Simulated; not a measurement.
# Two runs on V2N

System: V2N (P-3m1, 3 atoms in the cell).
Method of the first run: DFT PBE, scalar-relativistic, plane waves, PAW, no spin polarisation.

The structure was made by a generator, so it may or may not be a known phase. Text and figures count atoms from 1; the logs count them from 0 in places.

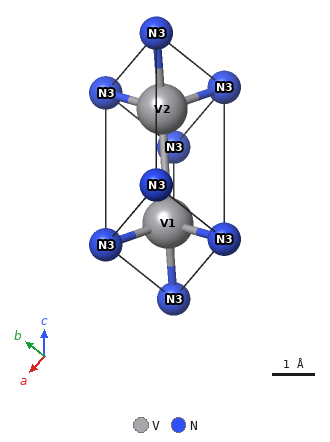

The structure as given in the input (ball-and-stick view of the cell of the calculation, seen at an oblique angle; atoms are numbered from 1 in the order of the input).

## Input file, the first run
```yaml
crystal:
  lattice:
    - [2.8818480128, 0.0, 0.0]
    - [-1.4409240064, 2.4957535889, 0.0]
    - [0.0, 0.0, 4.4219167]
  atoms:
    - { symbol: V, position: [0.6666666667, 0.3333333333, 0.249292] }
    - { symbol: V, position: [0.3333333333, 0.6666666667, 0.750708] }
    - { symbol: "N", position: [0.0, 0.0, 0.0] }
basis:
  ecutwfc: 420
kpoints:
  mp_grid: { grid: [18, 18, 10] }
hamiltonian:
  xc: pbe
scf:
  occupations: { method: fermi_dirac, width: 0.15 }
output:
  forces: true
  stress: true
  eigenvalues: true
relax:
  adjacent_minimum: "off"
  f_tol: 0.001
  max_steps: 60
  cell: { stress_tol: 0.01 }
```

Command:
```bash
dft run input.yaml --threads 1 --pin off --max-ram 3072MiB --backend cpu --events-out ev --progress --plain --runs-dir out
```

Hardware: 1 thread of Intel Xeon @ 2.50GHz (Skylake/Cascade Lake), 128 GiB of memory available, shared host.

## Output, shortened to warnings, some set-up lines, iterations and results (the first run)
```
Basis set: ecut = 420 eV, 627 PW (Γ), exchange–correlation on 40×40×60 points (8 copies of the dense FFT grid, shifted against one another)
Symmetry: 12 space group operations
k-points: 330 of 3240
Initial density: superposition of atomic densities (neutral atoms: chi_scale 0, normalization atom), corrected by the library's trained network
[...]
SCF iter   1: F=—  HF=-6211.630744 eV  |F-HF|=—  |Δ(HF+E_count)|=         —  Δρ=6.54e-3  dr2=1.05e-2  ethr=1.77e-3  ⟨swp⟩=3.8  Hψ=23606  notcnv=0
SCF iter   2: F=—  HF=-6211.629281 eV  |F-HF|=—  |Δ(HF+E_count)|=   1.46e-3  Δρ=2.98e-3  dr2=2.09e-3  ethr=3.38e-5  ⟨swp⟩=1.4  Hψ=9786  notcnv=0
SCF iter   3: F=—  HF=-6211.629117 eV  |F-HF|=—  |Δ(HF+E_count)|=   1.64e-4  Δρ=4.51e-4  dr2=3.36e-5  ethr=6.74e-6  ⟨swp⟩=2.1  Hψ=8588  notcnv=0
SCF iter   4: F=—  HF=-6211.629050 eV  |F-HF|=—  |Δ(HF+E_count)|=   6.69e-5  Δρ=1.43e-4  dr2=1.38e-5  ethr=1.08e-7  ⟨swp⟩=2.2  Hψ=12140  notcnv=0
SCF iter   5: F=—  HF=-6211.629047 eV  |F-HF|=—  |Δ(HF+E_count)|=   2.99e-6  Δρ=5.16e-5  dr2=9.72e-7  ethr=4.45e-8  ⟨swp⟩=2.1  Hψ=9688  notcnv=0
[... 62 lines ...]
SCF iter   7: F=-6211.629325 eV  HF=-6211.629325 eV  |F-HF|=0.00e0  |Δ(HF+E_count)|=  1.82e-12  Δρ=1.02e-8  dr2=1.23e-14  ethr=1.00e-12  ⟨swp⟩=1.0  Hψ=6930  notcnv=0
SCF iter   8: F=-6211.629325 eV  HF=-6211.629325 eV  |F-HF|=1.82e-12  |Δ(HF+E_count)|=    0.00e0  Δρ=5.48e-9  dr2=3.55e-15  ethr=1.00e-12  ⟨swp⟩=1.0  Hψ=6930  notcnv=0
SCF iter   9: F=-6211.629325 eV  HF=-6211.629325 eV  |F-HF|=9.09e-13  |Δ(HF+E_count)|=  1.82e-12  Δρ=2.21e-9  dr2=6.00e-16  ethr=1.00e-12  ⟨swp⟩=1.1  Hψ=15200  notcnv=0
SCF 8 converged in 9 iterations: F = -6211.629325 eV  dr2 = 6.00e-16
relax step   8: F+E_penalty+E_count = -6211.62932528 eV  Δ(F+E_penalty+E_count) = -3.130e-6 eV  max|allowed force component| = 9.091e-7 eV/Å  Δτ_max = 0.0000 Å  P = +0.000 …
basis re-selected at this cell: Δ(F+E_penalty+E_count) = -3.130e-6 eV, ΔP = +0.000 GPa vs the last step (what re-selecting the basis moved, of the pressure what is left beyond the Pulay correction that the steps carried, after the strain that the cell walked since its last selection, with what the …
SCF converged after 9 iterations
Free energy (F): -6211.629325 eV
Harris-Foulkes:  -6211.629325 eV  (|F-HF|=9.09e-13)
Internal energy: -6211.491789 eV  (E = F + TS)
E sigma→0 (E₀):  -6211.560557 eV
Entropy (-TS):   -0.137536 eV (-45.845 meV/atom)
Fermi energy:    17.047699 eV
--- Per-component energies (eV) ---
  E_band       = -272.343259
  E_kinetic    = 805.721346
  E_local      = -1989.365423  (includes V_loc(G=0)·N_el)
  E_nonlocal   = -48.708011
  E_hartree    = 890.763320
  E_xc         = -322.413020
  E_vxc        = -409.183620  (∫ρ·V_xc dr)
  E_paw        = -2351.380561  (= ΣΔE_a)
  E_vpaw       = -412.334840  (= ΣTr[D̂ρ^β])
  E_aug_tail   = 0.000651  (compensation charges beyond the density's cutoff)
  E_ewald      = -3196.110091
  E_smearing   = -0.137536  (= −TS)
  E_closure    = 0.000000  (closes the sum)
  Σ components = -6211.629325   (vs F -6211.629325, Δ=0.00e0)
--- Forces (eV/Å), atoms counted from 1 ---
  atom   1  V     -0.00000000     0.00000000     0.00000091
  atom   2  V      0.00000000    -0.00000000    -0.00000091
  atom   3  N      0.00000000    -0.00000000     0.00000000
  max |Σ_I F_I| component: 1.85e-17 eV/Å
--- Stress (GPa, compression-positive) ---
        0.000005      -0.000000      -0.000000
        0.000000       0.000005      -0.000000
       -0.000000      -0.000000       0.000363
  P = ⅓ Tr σ = 0.0001 GPa (0.001 kbar)
--- Relaxed structure (6 steps of the walk, 6 accepted, 2 SCFs on fresh bases) ---
  F+E_penalty+E_count = -6211.62932528 eV   max|allowed force component| = 9.091e-7 eV/Å   (the final SCF, on the basis selected at the relaxed cell)
  cell:  # Å, volume = 31.8491 Å³
    - [2.8805272889585245, -1.6350105407757564e-33, 4.000354993482237e-19]
    - [-1.4402636444792623, 2.4946098085324, -2.0001774967411387e-19]
    - [6.138157346656461e-19, -3.225555439514554e-33, 4.432236363751736]
  atoms:
    - { symbol: V, position: [0.6666666666666666, 0.33333333333333337, 0.24969570538694918] }
[...]
```

The input of the second run differs as follows (lines with − go, lines with + come):
```diff
+  dispersion: d3bj
+  mixing: { algorithm: anderson, beta: 0.2, ndim: 16 }
```

How does the second run compare with the first run?

The total energies belong to different models, so their difference says nothing on which is more stable or more accurate. The volume per atom goes from 10.62 to 10.25 Å³. The SCF takes 60 iterations over all geometry steps against 56.

## Output, shortened to warnings, some set-up lines, iterations and results (the second run)
```
Basis set: ecut = 420 eV, 627 PW (Γ), exchange–correlation on 40×40×60 points (8 copies of the dense FFT grid, shifted against one another)
Symmetry: 12 space group operations
k-points: 330 of 3240
Initial density: superposition of atomic densities (neutral atoms: chi_scale 0, normalization atom), corrected by the library's trained network
[...]
SCF iter   1: F=—  HF=-6213.183974 eV  |F-HF|=—  |Δ(HF+E_count)|=         —  Δρ=6.54e-3  dr2=1.05e-2  ethr=1.77e-3  ⟨swp⟩=3.8  Hψ=23606  notcnv=0
SCF iter   2: F=—  HF=-6213.182959 eV  |F-HF|=—  |Δ(HF+E_count)|=   1.01e-3  Δρ=4.66e-3  dr2=5.05e-3  ethr=3.38e-5  ⟨swp⟩=1.1  Hψ=9617  notcnv=0  κ⁻¹=1.0e0(r=1)
SCF iter   3: F=—  HF=-6213.182261 eV  |F-HF|=—  |Δ(HF+E_count)|=   6.99e-4  Δρ=1.82e-3  dr2=4.72e-4  ethr=1.63e-5  ⟨swp⟩=2.4  Hψ=9580  notcnv=0  κ⁻¹=5.1e-3(r=2)
SCF iter   4: F=—  HF=-6213.182317 eV  |F-HF|=—  |Δ(HF+E_count)|=   5.67e-5  Δρ=1.06e-3  dr2=1.38e-4  ethr=1.52e-6  ⟨swp⟩=2.0  Hψ=7993  notcnv=0  κ⁻¹=2.2e-4(r=3)
SCF iter   5: F=—  HF=-6213.182367 eV  |F-HF|=—  |Δ(HF+E_count)|=   4.98e-5  Δρ=1.54e-4  dr2=7.02e-6  ethr=4.44e-7  ⟨swp⟩=3.0  Hψ=14477  notcnv=0  κ⁻¹=1.4e-5(r=4)
[... 68 lines ...]
SCF iter   7: F=—  HF=-6213.209023 eV  |F-HF|=—  |Δ(HF+E_count)|=  1.55e-11  Δρ=1.05e-7  dr2=3.65e-12  ethr=1.00e-12  ⟨swp⟩=1.0  Hψ=6930  notcnv=0  κ⁻¹=2.2e-7(r=6)
SCF iter   8: F=—  HF=-6213.209023 eV  |F-HF|=—  |Δ(HF+E_count)|=    0.00e0  Δρ=9.81e-8  dr2=3.61e-12  ethr=1.00e-12  ⟨swp⟩=4.6  Hψ=21997  notcnv=0  κ⁻¹=1.6e-7(r=7)
SCF iter   9: F=-6213.209023 eV  HF=-6213.209023 eV  |F-HF|=1.82e-12  |Δ(HF+E_count)|=  1.82e-12  Δρ=1.09e-8  dr2=2.85e-14  ethr=1.00e-12  ⟨swp⟩=3.1  Hψ=22922  notcnv=0
SCF 9 converged in 9 iterations: F = -6213.209023 eV  dr2 = 2.85e-14
relax step   9: F+E_penalty+E_count = -6213.20902288 eV  Δ(F+E_penalty+E_count) = +2.697e-5 eV  max|allowed force component| = 1.270e-4 eV/Å  Δτ_max = 0.0000 Å  P = -0.001 …
basis re-selected at this cell: Δ(F+E_penalty+E_count) = +2.697e-5 eV, ΔP = -0.001 GPa vs the last step (what re-selecting the basis moved, of the pressure what is left beyond the Pulay correction that the steps carried, after the strain that the cell walked since its last selection, with what the …
SCF converged after 9 iterations
Stability not checked: this state was not tested for a lower state beside it, because the mixer in use, unlike msr1, does not test its closes by its own steps (another_mixer; see scf.mixing.algorithm and scf.lower_state_search)
Free energy (F): -6213.209023 eV
Harris-Foulkes:  -6213.209023 eV  (|F-HF|=1.82e-12)
Internal energy: -6213.076842 eV  (E = F + TS)
E sigma→0 (E₀):  -6213.142933 eV
Entropy (-TS):   -0.132181 eV (-44.060 meV/atom)
Fermi energy:    17.755881 eV
--- Per-component energies (eV) ---
  E_band       = -251.507276
  E_kinetic    = 808.583527
  E_local      = -1923.670459  (includes V_loc(G=0)·N_el)
  E_nonlocal   = -48.521294
  E_hartree    = 867.714657
  E_xc         = -323.299750
  E_vxc        = -410.393627  (∫ρ·V_xc dr)
  E_paw        = -2351.785588  (= ΣΔE_a)
  E_vpaw       = -412.935410  (= ΣTr[D̂ρ^β])
  E_aug_tail   = 0.000677  (compensation charges beyond the density's cutoff)
  E_ewald      = -3240.490197
  E_disp       = -1.608416  (pairwise vdW)
  E_smearing   = -0.132181  (= −TS)
  E_closure    = 0.000000  (closes the sum)
  Σ components = -6213.209023   (vs F -6213.209023, Δ=0.00e0)
--- Forces (eV/Å), atoms counted from 1 ---
  atom   1  V     -0.00000000    -0.00000000    -0.00012696
  atom   2  V      0.00000000     0.00000000     0.00012696
  atom   3  N      0.00000000    -0.00000000     0.00000000
  max |Σ_I F_I| component: 5.26e-31 eV/Å
--- Stress (GPa, compression-positive) ---
       -0.000550       0.000000      -0.000000
        0.000000      -0.000550       0.000000
       -0.000000       0.000000      -0.000467
  P = ⅓ Tr σ = -0.0005 GPa (-0.005 kbar)
--- Relaxed structure (7 steps of the walk, 7 accepted, 2 SCFs on fresh bases) ---
  F+E_penalty+E_count = -6213.20902288 eV   max|allowed force component| = 1.270e-4 eV/Å   (the final SCF, on the basis selected at the relaxed cell)
  cell:  # Å, volume = 30.7608 Å³
    - [2.8462636381730015, -1.1610217149202842e-34, -4.4402160191821355e-18]
[...]
```

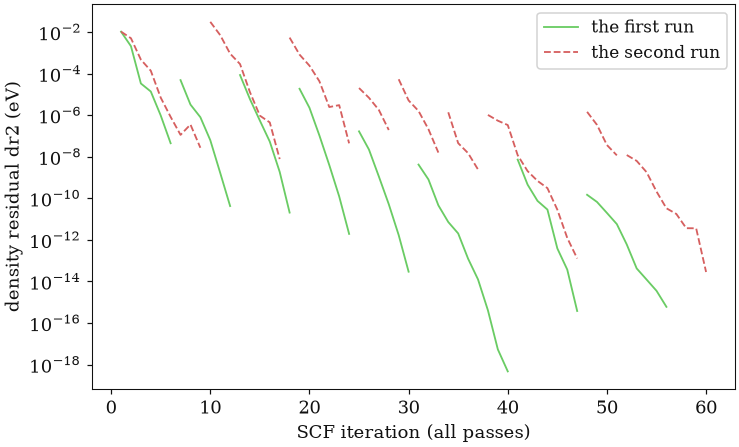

Convergence of the two runs: density residual dr2 against the SCF iteration. A break in a curve parts two SCF passes. The first run takes 56 iterations in all, and the second run takes 60.

## The two runs side by side

| quantity | the first run | the second run |
| --- | --- | --- |
| outcome | converged | converged |
| free energy per atom (eV) | −2070.5431 | −2071.0697 |
| energy per atom, smearing taken to zero (eV) | −2070.5202 | −2071.0476 |
| gap on the mesh (eV) | 0.00 | 0.00 |
| pressure (GPa) | 0.00 | 0.00 |
| volume per atom (Å³) | 10.62 | 10.25 |
| largest force (eV/Å) | 0.000 | 0.000 |
| SCF iterations | 56 | 60 |
| irreducible k-points | 330 | 330 |
| wall time (shared host) | 2.4 min | 2.7 min |

For both runs: The run has no spin polarisation, so a magnetic state may lie lower.
